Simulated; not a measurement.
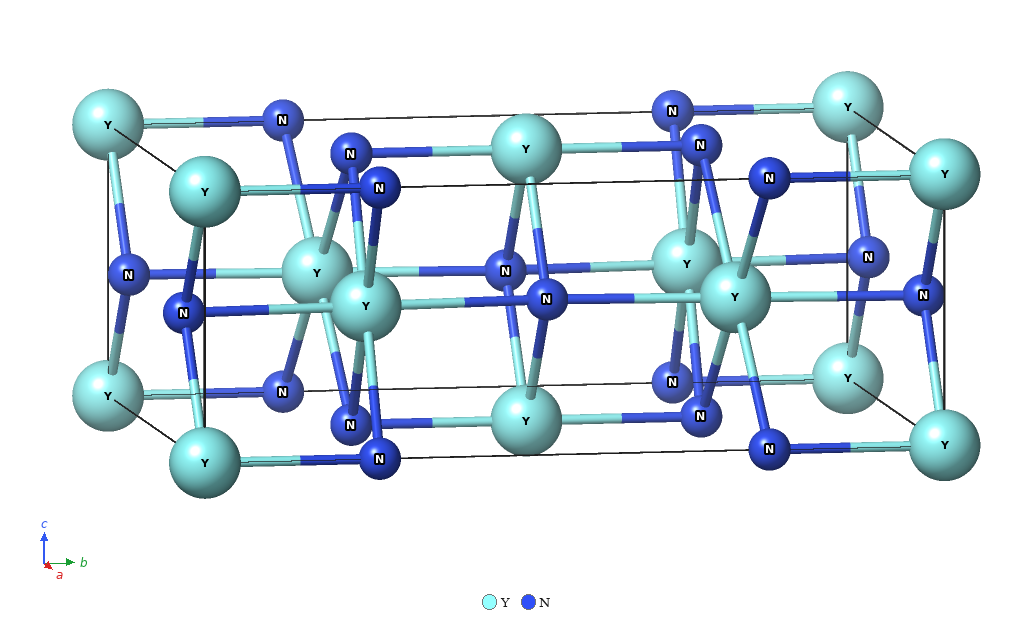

A ball-and-stick rendering, viewed slightly off an axis. The conventional unit cell is outlined; an atom on or near a face, edge or corner is repeated at each equivalent position. Cell: a = 6.87 Å, b = 9.72 Å, c = 3.53 Å, α = 90.00°, β = 90.00°, γ = 90.00°.

Its origin is a structure type filled with these elements by a generator (whether the compound takes this form wasn't checked). Earlier steps of the study may have refined or changed the cell and positions. A calculation with the program used it as input.

What can be read from this drawing?

Formula: Y₃N₄. The structure has Cmmm (No. 65) symmetry and a base-centred orthorhombic lattice. Cell content 6 Y, 8 N; Z = 2. The neighbours of Y are six N in a distorted octahedral arrangement at about 2.3 to 2.5 Å. N takes two kinds of site: 4h with four Y at about 2.3 to 2.4 Å; 4i with five Y in a distorted square pyramidal arrangement at about 2.3 to 2.5 Å. The bonds build a three-dimensional framework.

The calculation used an electronic-structure code, DFT PBE, scalar-relativistic, plane waves, PAW, with 420 eV cutoff, k-points about 0.18 Å⁻¹ apart, Gaussian smearing of 0.1 eV, collinear spins.

Which atoms carry magnetic moments in this run, and how do they order?

The state reached is ferromagnetic. Sizes: N 0.4 to 0.8 μB; net moment 2.8 μB in the run's cell of 7 atoms.

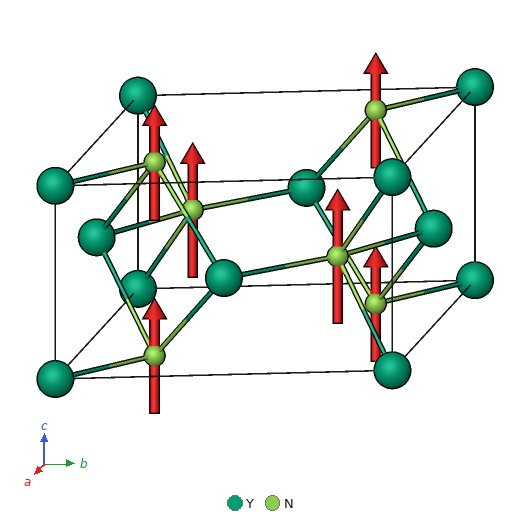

Site moments above 0.25 μB as arrows, small induced ones on non-metal atoms left out (red along the largest or up, blue against, purple across). The run's cell of 7 atoms is drawn, so axes and origin can differ from the first picture.

Does it come out as a metal, or with a gap?

No gap: in this calculation bands cross the Fermi level.

Give the Bader charge of each element.

Y +1.86 to +1.97 e; N -1.60 to -1.30 e.

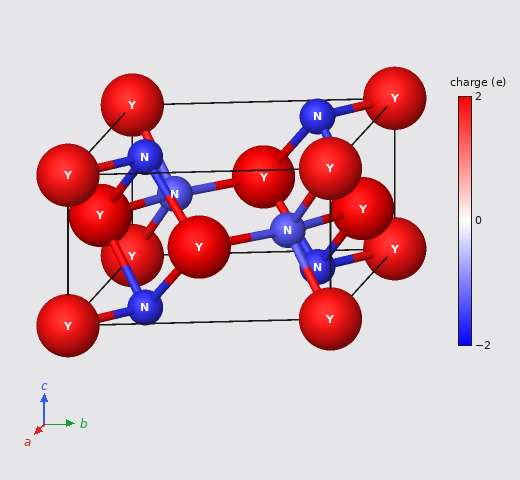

The atoms coloured by those charges. The run's cell of 7 atoms is drawn, so axes and origin can differ from the first picture.

Is this an equilibrium geometry for the method given?

Yes. All forces vanish to within 0.01 eV/Å. The pressure is 0.0 GPa, close to zero.
